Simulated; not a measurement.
# AlN (P6_3mc):V_N, thermodynamic levels from a 72-atom cell

Aim: at which Fermi levels does V_N in AlN (P6_3mc) change its charge? The model is a cell of 72 host atoms with 1 N taken out.

Main program and level: unnamed code; place-levels on r2SCAN runs: charge-transition levels and formation energies with image-charge correction and potential alignment at the atomic sites; PAW set soft_1.

### 1. Starting point

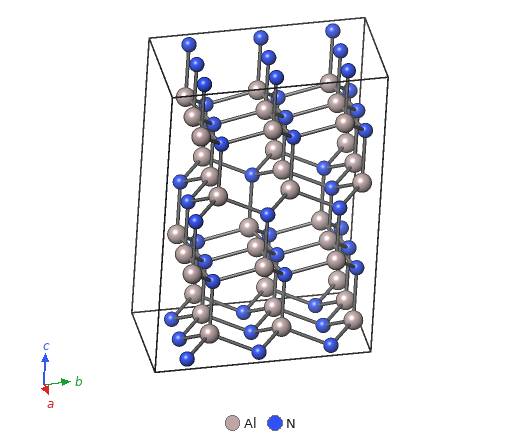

The cell as given, slightly off an axis (aluminium light grey, nitrogen blue). Some periodic images of atoms are drawn too.

The cell holds 71 atoms: 36 Al and 35 N. Cell: a = 9.459 Å, b = 9.459 Å, c = 10.106 Å, α = 90.0°, β = 90.0°, γ = 120.0°. It derives from AlN (space group P6_3mc). Nearest the centre at fractional (0.556, 0.444, 0.440): Al26 at 1.92 Å, Al57 at 1.92 Å, Al34 at 1.92 Å, Al33 at 1.93 Å, N63 at 3.11 Å, N32 at 3.11 Å, N39 at 3.11 Å, N28 at 3.11 Å.

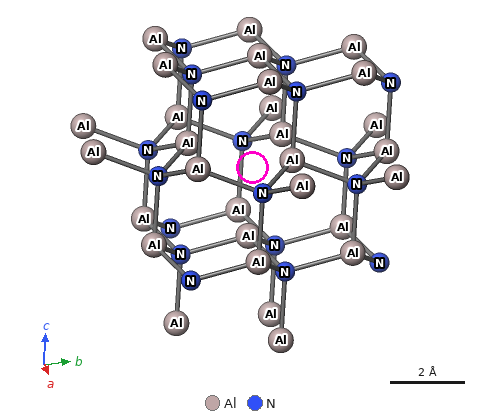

The atoms within 5 Å of the centre. A ring marks the centre wherever it is empty.

Coordinates:

```xyz
71
Lattice="9.4594 0.0000 0.0000 -4.7297 8.1920 0.0000 0.0000 0.0000 10.1058" Properties=species:S:1:pos:R:3 pbc="T T T"
Al    1.5766    0.9102    2.5224
Al    0.0000    1.8205    5.0489
N     1.5766    0.9102    4.4506
N     0.0000    1.8205    1.9241
Al    1.5766    0.9102    7.5753
Al    0.0000    1.8205   10.1018
N     1.5766    0.9102    9.5035
N     0.0000    1.8205    6.9770
Al    0.0000    3.6409    2.5224
Al   -1.5766    4.5511    5.0489
N     0.0000    3.6409    4.4506
N    -1.5766    4.5511    1.9241
Al    0.0000    3.6409    7.5753
Al   -1.5766    4.5511   10.1018
N     0.0000    3.6409    9.5035
N    -1.5766    4.5511    6.9770
Al   -1.5766    6.3716    2.5224
Al   -3.1531    7.2818    5.0489
N    -1.5766    6.3716    4.4506
N    -3.1531    7.2818    1.9241
Al   -1.5766    6.3716    7.5753
Al   -3.1531    7.2818   10.1018
N    -1.5766    6.3716    9.5035
N    -3.1531    7.2818    6.9770
Al    4.7297    0.9102    2.5224
Al    3.1531    1.8205    5.0489
N     4.7297    0.9102    4.4506
N     3.1531    1.8205    1.9241
Al    4.7297    0.9102    7.5753
Al    3.1531    1.8205   10.1018
N     4.7297    0.9102    9.5035
N     3.1531    1.8205    6.9770
Al    3.1531    3.6409    2.5224
Al    1.5766    4.5511    5.0489
N     1.5766    4.5511    1.9241
Al    3.1531    3.6409    7.5753
Al    1.5766    4.5511   10.1018
N     3.1531    3.6409    9.5035
N     1.5766    4.5511    6.9770
Al    1.5766    6.3716    2.5224
Al    0.0000    7.2818    5.0489
N     1.5766    6.3716    4.4506
N     0.0000    7.2818    1.9241
Al    1.5766    6.3716    7.5753
Al    0.0000    7.2818   10.1018
N     1.5766    6.3716    9.5035
N     0.0000    7.2818    6.9770
Al    7.8828    0.9102    2.5224
Al    6.3062    1.8205    5.0489
N     7.8828    0.9102    4.4506
N     6.3062    1.8205    1.9241
Al    7.8828    0.9102    7.5753
Al    6.3062    1.8205   10.1018
N     7.8828    0.9102    9.5035
N     6.3062    1.8205    6.9770
Al    6.3062    3.6409    2.5224
Al    4.7297    4.5511    5.0489
N     6.3062    3.6409    4.4506
N     4.7297    4.5511    1.9241
Al    6.3062    3.6409    7.5753
Al    4.7297    4.5511   10.1018
N     6.3062    3.6409    9.5035
N     4.7297    4.5511    6.9770
Al    4.7297    6.3716    2.5224
Al    3.1531    7.2818    5.0489
N     4.7297    6.3716    4.4506
N     3.1531    7.2818    1.9241
Al    4.7297    6.3716    7.5753
Al    3.1531    7.2818   10.1018
N     4.7297    6.3716    9.5035
N     3.1531    7.2818    6.9770
```

The host's dielectric constants go in as inputs: (4.49, 4.49, 4.72) for the electrons alone, (8.15, 8.15, 9.65) with the ions, computed on the host (DFPT, PBEsol, on the r2SCAN cell), and a cell off the functional's own equilibrium shifts the ionic part.

The relaxed host is scaled by +1.5 % along all axes; the dielectric constants are those of the unstrained host.

The cell's shortest repeat is 9.5 Å.

### 2. Charge states

A transition level is the Fermi level at which two charge states cost the same, so each charge needs its own total energy, at its own relaxed structure.

Random displacements of about 0.05 Å break the site symmetry at the start, so that the relaxation can reach a distorted minimum if there is one. Forces are taken at one point at (¼, ¼, ¼). The cell holds 1 electron more than the neutral one, with a uniform background that keeps it neutral on the whole.

The sampling was tested on the host first: at the k-points planned (1x1x1 shifted 0.25 0.25 0.25) its energy lies -0.014 eV an atom from the dense-mesh value, under the bound of 0.02 eV set for this test; that bounds the host's error, not the defect's.

One state's input; the others differ in charge, spin, start and seed, and in occupations where the table says so.

Contents of qm1.relax/input.yaml:

```yaml
crystal:
  lattice:
    - [3.15311967, 3.0e-08, 0.0]
    - [-1.57655986, 2.73068172, 0.0]
    - [0.0, 0.0, 5.05291244]
  atoms:
    - { symbol: Al, position: [0.66666667, 0.33333333, 0.49920333] }
    - { symbol: Al, position: [0.33333333, 0.66666667, 0.99920333] }
    - { symbol: "N", position: [0.66666667, 0.33333333, 0.88079667] }
    - { symbol: "N", position: [0.33333333, 0.66666667, 0.38079667] }
  supercell: [3, 3, 2]
  defects: [{ vacancy: 34 }]
total_charge: -1
basis:
  ecutwfc: 500
  xc_grid: 2
hamiltonian:
  xc: r2scan
  pseudopotentials: { kind: paw, paw: { folder: soft_1 } }
kpoints:
  mp_grid: { grid: [1, 1, 1], shift: [0.25, 0.25, 0.25] }
scf:
  occupations: { method: fixed }
  max_iter: 80
output:
  forces: true
  charged_corrections: { epsilon: [4.49, 4.49, 4.72], static_epsilon: [8.15, 8.15, 9.65] }
relax:
  f_tol: 0.02
  max_steps: 80
  random_displacement: { amplitude: 0.05, seed: 6017 }
checkpoint:
  write: "../qm1.relax.run"
  compress: false
  write_wavefunctions: true
  write_every: 100000
```

The run is started by

```
$ dft run input.yaml --threads 4 --pin off --max-ram 7536MiB --backend cpu --events-out ev --progress --plain --runs-dir out
```

Defect states can disperse in a cell of this size, so the energy is taken again at a 2×2×2 shifted mesh, on the relaxed structure.

The run of this state that the levels use, under r2SCAN:

Contents of qm1.point/input.yaml:

```yaml
crystal:
  checkpoint: "../qm1.relax.run"
  host: checkpoint
total_charge: -1
basis:
  ecutwfc: 500
  xc_grid: 2
hamiltonian:
  xc: r2scan
  pseudopotentials: { kind: paw, paw: { folder: soft_1 } }
kpoints:
  mp_grid: { grid: [2, 2, 2], shift: [0.5, 0.5, 0.5] }
scf:
  occupations: { method: fermi_dirac, width: 0.01 }
  max_iter: 80
output:
  forces: true
  eigenvalues: true
  charged_corrections:
    epsilon: [4.49, 4.49, 4.72]
    static_epsilon: [8.15, 8.15, 9.65]
    defect_position: [0.555556, 0.444444, 0.440398]
  eigenstates: { localisation: true }
  populations: true
  band_densities: [{ bands: [v1, v1] }, { bands: [c1, c1] }]
  write_density: true
  write_potential: true
  volumetric_format: npy
  elf: true
checkpoint:
  read: "../qm1.relax.run"
  write: "../qm1.point.run"
  compress: false
  write_wavefunctions: false
  write_every: 100000
```

Relaxations under r2SCAN at one point at (¼, ¼, ¼); times on 4 threads of Arm Neoverse V1, shared host:

```
charge  moment (μB)  occupations    outcome  steps  largest displacement against the far atoms (Å)     time
    −1            0        fixed  converged     10                                            0.22  2.2 min
     0            1        fixed  converged      8                                            0.12  4.6 min
    +1            0        fixed  converged      5                                            0.12     74 s
    +2            1        fixed  converged      8                                            0.44  4.2 min
    +3            0        fixed  converged      9                                            0.68  2.1 min
```

Single points under r2SCAN at a 2×2×2 shifted mesh; times on 4 threads of Arm Neoverse V1, shared host:

```
charge  moment (μB)  occupations    outcome     time
    −1            0  fermi-dirac  converged     86 s
     0            1  fermi-dirac  converged  3.6 min
    +1            0  fermi-dirac  converged     78 s
    +2            1  fermi-dirac  converged  3.2 min
    +3            0  fermi-dirac  converged     78 s
```

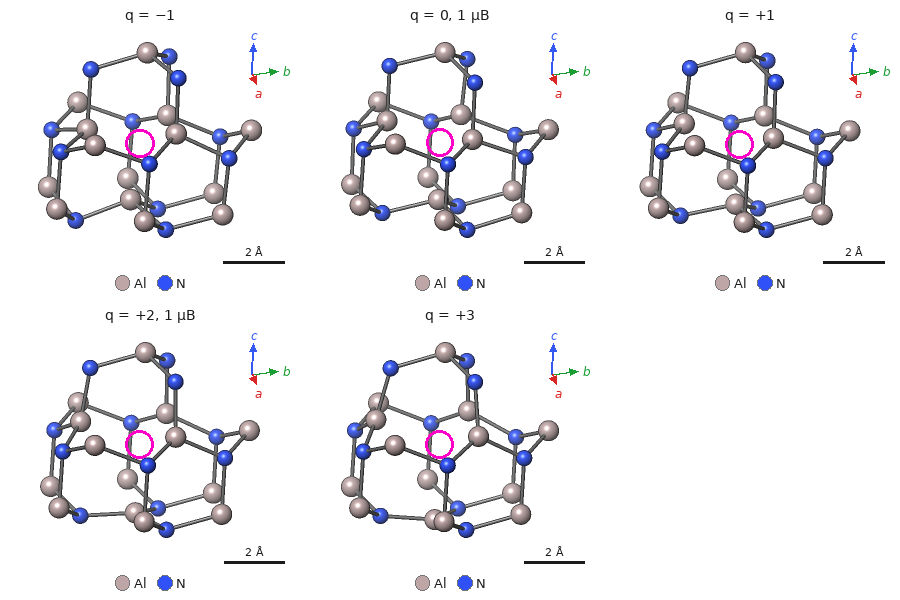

The structures near the centre after relaxation with r2SCAN, by charge. A ring marks the centre wherever it is empty.

Distances (Å) from the ideal centre to the nearest atoms after relaxation with r2SCAN:

```
charge  moment (μB)       1.       2.       3.       4.      5.      6.
    −1            0  Al 1.82  Al 1.83  Al 1.89  Al 1.91  N 3.01  N 3.06
     0            1  Al 1.89  Al 1.90  Al 1.94  Al 1.94  N 3.05  N 3.07
    +1            0  Al 1.99  Al 1.99  Al 2.00  Al 2.05  N 3.10  N 3.11
    +2            1  Al 2.14  Al 2.15  Al 2.15  Al 2.36  N 3.12  N 3.13
    +3            0  Al 2.33  Al 2.33  Al 2.34  Al 2.61  N 3.13  N 3.13
```

(Part 1 of 2 ends here.)

[Logs are printed without paths, hosts, clocks, repeated set-up lines and the standing remarks that a program may print on its own settings, such as how far it seeks lower states.]

[Hosts, paths, dates, database ids (printed as entryN), source tags and the programs' standing remarks are cut or masked in the printed files.]

[Where a table of states has a column of steps, it counts the stored structures, which are thinned; the runs took as many ionic steps or more.]

[A defect's name tells the site on which it was built; relaxed atoms can leave that site.]

[For some hosts the program warned that the k-mesh of the response run may be too coarse for force constants and the static dielectric constant; such warnings are not shown here.]
